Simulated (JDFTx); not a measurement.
# Al: geometry relaxation

System: Al (P4/mmm, 1 atom in the cell).
Method: Kohn-Sham DFT of a periodic cell, PBEsol, PseudoDojo-SR-PBEsol-0.4-stringent, spin-polarised (JDFTx 1.7.0 (patched build)).

The structure was built on a prototype by a generator; it need not be a known phase. It belongs to a series of runs on one base structure; here: relaxed cell strained by 0.01 in Voigt component 1.

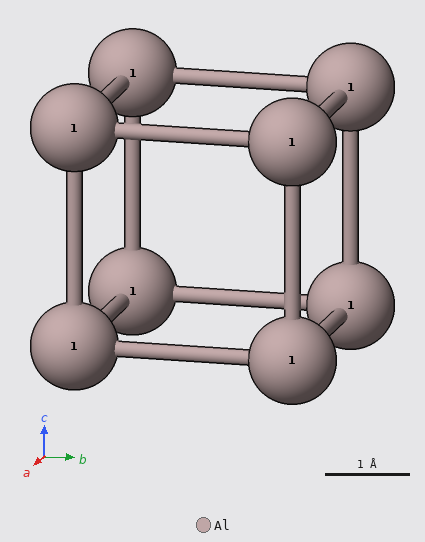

The structure as given in the input (ball-and-stick view of the cell of the calculation, seen slightly off an axis; atoms are numbered from 1 in the order of the input). An atom can appear more than once, as a periodic image.

## Input file
```
lattice \
    5.1484648985     0.0000000000     0.0000000000 \
    0.0000000000     5.0974899985     0.0000000000 \
    0.0000000000     0.0000000000     5.0974899985
coords-type Lattice
ion Al     0.0000000000     0.0000000000     0.0000000000 1

ion-species pseudo/Al.upf
elec-cutoff 26
elec-ex-corr gga-PBEsol
kpoint-folding 5 5 5
elec-smearing Cold 0.0018374661
elec-n-bands 6
spintype z-spin
initial-magnetic-moments Al 0.27
elec-initial-magnetization 0.27 no
electronic-SCF nIterations 100 energyDiffThreshold 1e-10
electronic-minimize nIterations 30 energyDiffThreshold 1e-7
forces-output-coords Cartesian
ionic-minimize nIterations 20 energyDiffThreshold 1e-8 knormThreshold 2e-5

dump-name run.$VAR
dump End Ecomponents EigStats BandEigs Kpoints Forces Stress
```

Command:
```bash
jdftx -c 1 -i Al.in -o Al.out
```

## Output
```
*************** JDFTx 1.7.0 (patched build) ***************

Input parsed successfully to the following command list (including defaults):
[... the input with its defaults ...]

---------- Setting up symmetries ----------

Found 16 point-group symmetries of the bravais lattice
Found 16 space-group symmetries with basis
Applied RMS atom displacement 0 bohrs to make symmetries exact.

---------- Initializing the Grid ----------
R =
[      5.14846            0            0  ]
[            0      5.09749            0  ]
[            0            0      5.09749  ]
unit cell volume = 133.78
G =
[     1.2204          0          0  ]
[          0     1.2326          0  ]
[          0          0     1.2326  ]
Minimum fftbox size, Smin = [  24  24  24  ]
Chosen fftbox size, S = [  24  24  24  ]

---------- Exchange Correlation functional ----------
Initalized PBEsol GGA exchange.
Initalized PBEsol GGA correlation.

---------- Setting up pseudopotentials ----------
Width of ionic core gaussian charges (only for fluid interactions / plotting) set to 0

Reading pseudopotential file 'pseudo/Al.upf':
  'Al' pseudopotential, 'PBESOL' functional
  Generated using ONCVPSP code by D. R. Hamann
  3 valence electrons, 2 orbitals, 6 projectors, 1001 radial grid points, with lMax = 2
    3S    l: 0   occupation:  2.0   eigenvalue: -0.283523
    3P    l: 1   occupation:  1.0   eigenvalue: -0.098840
  Core radius for overlap checks: 1.74 bohrs.

Initialized 1 species with 1 total atoms.

Folded 1 k-points by 5x5x5 to 125 k-points.

---------- Setting up k-points, bands, fillings ----------
Reduced to 18 k-points under symmetry.
Computing the number of bands and number of electrons
Calculating initial fillings.
nElectrons:   3.000000   nBands: 6   nStates: 36

----- Setting up reduced wavefunction bases (one per k-point) -----
average nbasis = 847.032 , ideal nbasis = 847.119

---------- Setting up ewald sum ----------
Optimum gaussian width for ewald sums = 2.040360 bohr.
Real space sum over 1331 unit cells with max indices [  5  5  5  ]
Reciprocal space sum over 1331 terms with max indices [  5  5  5  ]

---------- Allocating electronic variables ----------
Initializing wave functions:  linear combination of atomic orbitals
Note: number of bands (6) exceeds available atomic orbitals (4)
Al (M=0.27) pseudo-atom majority spin occupations:   s ( 1 )  p ( 0.64 )
Al (M=0.27) pseudo-atom minority spin occupations:   s ( 1 )  p ( 0.36 )
	FillingsUpdate:  mu: +0.208237352  nElectrons: 3.000000  magneticMoment: [ Abs: 0.05644  Tot: +0.05644 ]
LCAOMinimize: Iter:   0  F: -2.0670165139110508  |grad|_K: -1.092e-04  alpha:  1.000e+00
LCAOMinimize: 	Bad step direction: g.d > 0.
LCAOMinimize: 	Undoing step.
LCAOMinimize: 	Step failed along negative gradient direction.
LCAOMinimize: Ended unconverged: the gradient foretells a decrease by 7.7e-06. (Stopping)

-------- Electronic minimization -----------
Will mix electronic density at each iteration.
	FillingsUpdate:  mu: +0.208237352  nElectrons: 3.000000  magneticMoment: [ Abs: 0.05644  Tot: +0.05644 ]
	FillingsUpdate:  mu: +0.202884278  nElectrons: 3.000000  magneticMoment: [ Abs: 0.05644  Tot: +0.05644 ]
SCF: Cycle:  0   F: -2.085225266225464   dF: -1.821e-02   |Residual|: 1.110e-02   |deigs|: 4.333e-01
	FillingsUpdate:  mu: +0.203110088  nElectrons: 3.000000  magneticMoment: [ Abs: 0.03668  Tot: +0.03668 ]
SCF: Cycle:  1   F: -2.085375816570556   dF: -1.506e-04   |Residual|: 6.756e-03   |deigs|: 1.006e-02
	FillingsUpdate:  mu: +0.203575181  nElectrons: 3.000000  magneticMoment: [ Abs: 0.01087  Tot: +0.01013 ]
SCF: Cycle:  2   F: -2.085387800098419   dF: -1.198e-05   |Residual|: 6.465e-04   |deigs|: 2.343e-03
	FillingsUpdate:  mu: +0.203575701  nElectrons: 3.000000  magneticMoment: [ Abs: 0.00734  Tot: +0.00734 ]
SCF: Cycle:  3   F: -2.085388558078550   dF: -7.580e-07   |Residual|: 3.204e-04   |deigs|: 5.439e-04
	FillingsUpdate:  mu: +0.203586699  nElectrons: 3.000000  magneticMoment: [ Abs: 0.00425  Tot: +0.00425 ]
SCF: Cycle:  4   F: -2.085388902877460   dF: -3.448e-07   |Residual|: 1.428e-04   |deigs|: 5.140e-04
	FillingsUpdate:  mu: +0.203593566  nElectrons: 3.000000  magneticMoment: [ Abs: 0.00153  Tot: +0.00152 ]
SCF: Cycle:  5   F: -2.085388985206672   dF: -8.233e-08   |Residual|: 5.144e-05   |deigs|: 4.134e-04
	FillingsUpdate:  mu: +0.203592939  nElectrons: 3.000000  magneticMoment: [ Abs: 0.00080  Tot: +0.00080 ]
SCF: Cycle:  6   F: -2.085389004034970   dF: -1.883e-08   |Residual|: 2.726e-05   |deigs|: 3.965e-04
	FillingsUpdate:  mu: +0.203592114  nElectrons: 3.000000  magneticMoment: [ Abs: 0.00042  Tot: +0.00042 ]
SCF: Cycle:  7   F: -2.085389010762876   dF: -6.728e-09   |Residual|: 1.356e-05   |deigs|: 9.125e-04
	FillingsUpdate:  mu: +0.203591771  nElectrons: 3.000000  magneticMoment: [ Abs: 0.00011  Tot: +0.00011 ]
SCF: Cycle:  8   F: -2.085389012179653   dF: -1.417e-09   |Residual|: 3.962e-06   |deigs|: 3.762e-04
	FillingsUpdate:  mu: +0.203591653  nElectrons: 3.000000  magneticMoment: [ Abs: 0.00002  Tot: +0.00002 ]
SCF: Cycle:  9   F: -2.085389012546779   dF: -3.671e-10   |Residual|: 1.457e-06   |deigs|: 2.191e-04
	FillingsUpdate:  mu: +0.203591578  nElectrons: 3.000000  magneticMoment: [ Abs: 0.00000  Tot: +0.00000 ]
SCF: Cycle: 10   F: -2.085389012631069   dF: -8.429e-11   |Residual|: 5.235e-07   |deigs|: 1.558e-04
	FillingsUpdate:  mu: +0.203591570  nElectrons: 3.000000  magneticMoment: [ Abs: 0.00000  Tot: +0.00000 ]
SCF: Cycle: 11   F: -2.085389012658856   dF: -2.779e-11   |Residual|: 2.492e-07   |deigs|: 2.033e-04
SCF: Converged (|Delta E|<1.000000e-10 for 2 iters).

Setting wave functions to eigenvectors of Hamiltonian

# Stress tensor in Cartesian coordinates [Eh/a0^3]:
[  2.74418e-05            0            0  ]
[            0  1.71417e-05            0  ]
[            0            0  1.71417e-05  ]

# Ionic positions in lattice coordinates:
ion Al   0.000000000000000   0.000000000000000   0.000000000000000 1

# Forces in Cartesian coordinates:
force Al  -0.000000000000000   0.000000000000000   0.000000000000000 1

# Energy components:
   Eewald =       -2.4963529205157839
       EH =        0.0152521128541080
     Eloc =       -0.0050862219305178
      Enl =        0.4336551953216248
      Exc =       -1.0471541660189860
 Exc_core =        0.2212800217088267
       KE =        0.7930618489076210
-------------------------------------
     Etot =       -2.0853441296731074
       TS =        0.0000448829857486
-------------------------------------
        F =       -2.0853890126588559

IonicMinimize: Iter:   0  F: -2.085389012658856  |grad|_K:  0.000e+00
IonicMinimize: Converged (|grad|_K<2.000000e-05).

#--- Lowdin population analysis ---
# oxidation-state Al +0.023
# magnetic-moments Al +0.000

Dumping 'run.eigStats' ...
	eMin: -0.145670 at state 0 ( [ +0.000000 +0.000000 +0.000000 ] spin 1 )
	HOMO: +0.201100 at state 32 ( [ +0.400000 +0.000000 +0.400000 ] spin -1 )
	mu  : +0.203592
	LUMO: +0.203814 at state 5 ( [ +0.000000 +0.400000 +0.400000 ] spin 1 )
	eMax: +0.835580 at state 14 ( [ +0.400000 +0.000000 +0.400000 ] spin 1 )
	HOMO-LUMO gap: +0.002714
	Optical gap  : +0.049030 at state 14 ( [ +0.400000 +0.000000 +0.400000 ] spin 1 )
Done!
```

## Summary

| quantity | value |
| --- | --- |
| outcome | converged |
| space group (tolerance 0.01 Å) | P4/mmm (123) |
| electrons treated | 3 |
| free energy | −56.7463 eV |
| Fermi energy | 5.540 eV |
| gap on the k-point mesh | none (metallic) |
| net moment of the cell | 0.00 μB |
| integrated absolute moment | 0.00 μB |
| pressure | −0.61 GPa |
| final volume | 19.82 Å³ |
| largest force (length of the vector) | under 0.001 eV/Å |
| hardware | 1 thread of Arm Neoverse V1, 24 GiB of memory available, shared host |
| wall time | 5.6 s |
| peak memory | 0.05 GiB |

Points of doubt noted for this run: coarse mesh.
